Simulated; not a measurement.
**Energy of Co along an even scaling of the cell**

System: Co (2 atoms in the cell).
Method: DFT, BLYP, plane waves (420 eV) with PAW, scalar-relativistic, no spin polarisation.

The 5 runs differ only in the geometry, by an even scaling of the cell at fixed fractional positions.

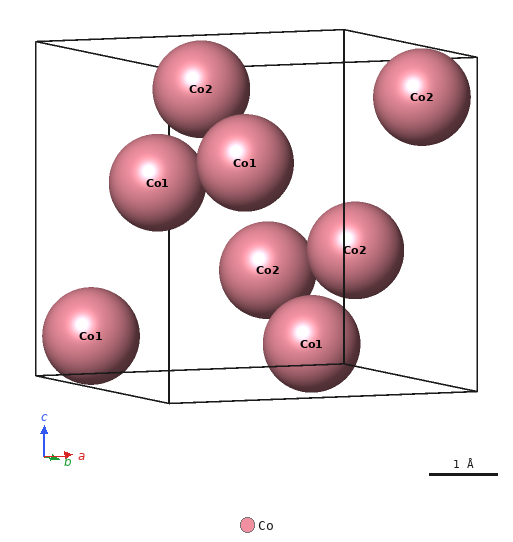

Figure 1. The structure of run 3 (spheres-only view of the cell 4 times as large as that of the calculation, set on its symmetry axes, seen at an oblique angle; atoms are numbered from 1 in the order of the input).

## Input of run 3
```yaml
crystal:
  lattice:
    - [0.0, 2.5014464468, 2.5014464468]
    - [2.5014464468, 0.0, 2.5014464468]
    - [2.5014464468, 2.5014464468, 0.0]
  atoms:
    - { symbol: Co, position: [0.125, 0.125, 0.125] }
    - { symbol: Co, position: [0.875, 0.875, 0.875] }
hamiltonian:
  xc: blyp
  pseudopotentials:
    kind: paw
    paw:
      Co: "pseudopotentials/Co.paw"
basis:
  ecutwfc: 420
  fft_grid_basis: typed
kpoints:
  mp_grid: { grid: [12, 12, 12], shift: [0, 0, 0] }
magnetization:
  spin_polarized: false
scf:
  occupations: { method: fermi_dirac, width: 0.1 }
  lower_state_search: "off"
output:
  stress: true
```

Command:
```bash
dft run input.yaml --threads 2 --pin off --max-ram 5120MiB --backend cpu --events-out ev --progress --plain --runs-dir out
```

Run 4 differs from it as follows:
```diff
-    - [0.0, 2.5014464468, 2.5014464468]
-    - [2.5014464468, 0.0, 2.5014464468]
-    - [2.5014464468, 2.5014464468, 0.0]
+    - [0.0, 2.5343639907, 2.5343639907]
+    - [2.5343639907, 0.0, 2.5343639907]
+    - [2.5343639907, 2.5343639907, 0.0]
```

## Results, with one run withheld

| run | volume per atom (Å³) | free energy per atom, from the lowest run given (meV) | pressure (GPa) |
| --- | --- | --- | --- |
| 1 | 14.400 | 41.46 | 11.51 |
| 2 | 15.026 | 9.53 | 5.09 |
| 3 | 15.652 | 0.00 | −0.02 |
| 4 | 16.278 | ? | ? |
| 5 | 17.530 | 64.45 | −9.84 |

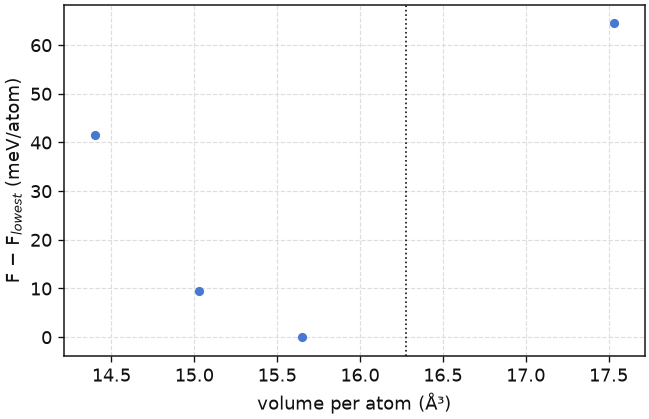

Figure 2. Free energy per atom of the runs given; the dotted line marks run 4.

Fit the runs given and predict run 4.

A quadratic polynomial in V^(−2/3) (the Birch–Murnaghan form), fitted to the 4 runs given, misses them by at most 0.22 meV per atom. With x = V^(−2/3) − 0.16029 Å⁻², it reads F = 0.00052919 + 563.17 x + 4.8669e+05 x² (meV per atom). At run 4 it gives 7.70 meV per atom, and the run itself gives 8.31. The slope of the fit gives a pressure −dF/dV of −4.00 GPa there, and the run prints −4.08 GPa. The two needn't agree exactly: the fit is approximate, and the printed stress is taken on a finite basis. The fit has its minimum at 15.667 Å³ per atom, where V d²F/dV² gives 113 GPa: the bulk modulus at this level, since symmetry fixes the shape and the positions. So low a polynomial doesn't follow these energies more closely.

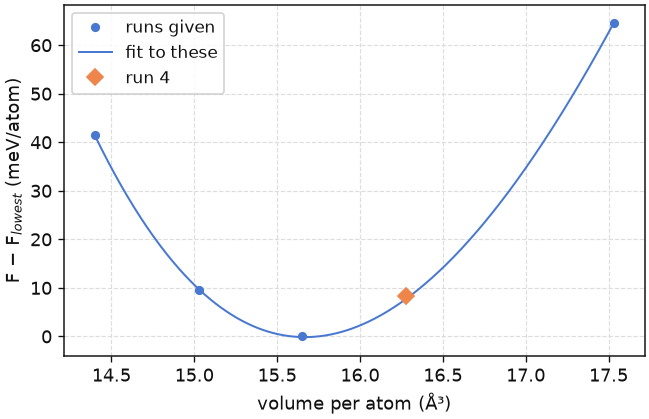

Figure 3. The fit and the withheld run.

## Output, shortened to warnings, some set-up lines, iterations and results (run 4)
```
Basis set: ecut = 420 eV, 609 PW (Γ), exchange–correlation on 48×48×48 points (8 copies of the dense FFT grid, shifted against one another)
Symmetry: 48 space group operations
k-points: 72 of 1728
Initial density: superposition of atomic densities (neutral atoms: chi_scale 0, normalization atom), corrected by the library's trained network
[...]
SCF iter   1: F=—  HF=-10266.580278 eV  |F-HF|=—  |Δ(HF+E_count)|=         —  Δρ=3.57e-2  dr2=3.00e-1  ethr=1.77e-3  ⟨swp⟩=5.8  Hψ=5875  notcnv=0
SCF iter   2: F=—  HF=-10266.579601 eV  |F-HF|=—  |Δ(HF+E_count)|=   6.77e-4  Δρ=4.28e-2  dr2=2.90e-1  ethr=8.82e-4  ⟨swp⟩=2.0  Hψ=2975  notcnv=0
SCF iter   3: F=—  HF=-10266.533748 eV  |F-HF|=—  |Δ(HF+E_count)|=   4.59e-2  Δρ=5.30e-3  dr2=3.43e-3  ethr=8.54e-4  ⟨swp⟩=2.0  Hψ=2399  notcnv=0
SCF iter   4: F=—  HF=-10266.535125 eV  |F-HF|=—  |Δ(HF+E_count)|=   1.38e-3  Δρ=7.36e-4  dr2=9.09e-5  ethr=1.01e-5  ⟨swp⟩=2.1  Hψ=2980  notcnv=0
SCF iter   5: F=—  HF=-10266.535189 eV  |F-HF|=—  |Δ(HF+E_count)|=   6.43e-5  Δρ=4.83e-5  dr2=9.14e-7  ethr=2.67e-7  ⟨swp⟩=2.0  Hψ=2141  notcnv=0
SCF iter   6: F=-10266.535190 eV  HF=-10266.535190 eV  |F-HF|=1.91e-9  |Δ(HF+E_count)|=   6.70e-7  Δρ=1.99e-5  dr2=5.10e-8  ethr=2.94e-10  ⟨swp⟩=4.8  Hψ=6078  notcnv=0
SCF 1 converged in 6 iterations: F = -10266.535190 eV  dr2 = 5.10e-8
SCF converged after 6 iterations
Free energy (F): -10266.535190 eV
Harris-Foulkes:  -10266.535190 eV  (|F-HF|=1.91e-9)
Internal energy: -10266.373008 eV  (E = F + TS)
E sigma→0 (E₀):  -10266.454099 eV
Entropy (-TS):   -0.162181 eV (-81.091 meV/atom)
Fermi energy:    11.390977 eV
--- Per-component energies (eV) ---
  E_band       = -727.630194
  E_kinetic    = 910.189153
  E_local      = -7430.239797  (includes V_loc(G=0)·N_el)
  E_nonlocal   = 909.732338
  E_hartree    = 3135.826878
  E_xc         = -312.852830
  E_vxc        = -401.874491  (∫ρ·V_xc dr)
  E_paw        = -3056.405507  (= ΣΔE_a)
  E_vpaw       = -987.111802  (= ΣTr[D̂ρ^β])
  E_aug_tail   = 0.000150  (compensation charges beyond the density's cutoff)
  E_ewald      = -4422.637575
  E_core_change = 0.014181  (= ΣΔE_core)
  E_smearing   = -0.162181  (= −TS)
  E_closure    = 0.000000  (closes the sum)
  Σ components = -10266.535190   (vs F -10266.535190, Δ=0.00e0)
--- Stress (GPa, compression-positive) ---
       -4.075802      -0.000000      -0.000000
       -0.000000      -4.075802      -0.000000
        0.000000       0.000000      -4.075802
  P = ⅓ Tr σ = -4.0758 GPa (-40.758 kbar)
```

Notes: The run has no spin polarisation, so a magnetic state may lie lower.

Run times: 5 timed runs behind this (BLYP equation of state; inputs of 2 atoms) needed 0.66 to 0.86 s of wall time each (median 0.68 s), on 2 threads of Intel Xeon 6975P-C (Granite Rapids). The hosts were shared, and the program was a development build.
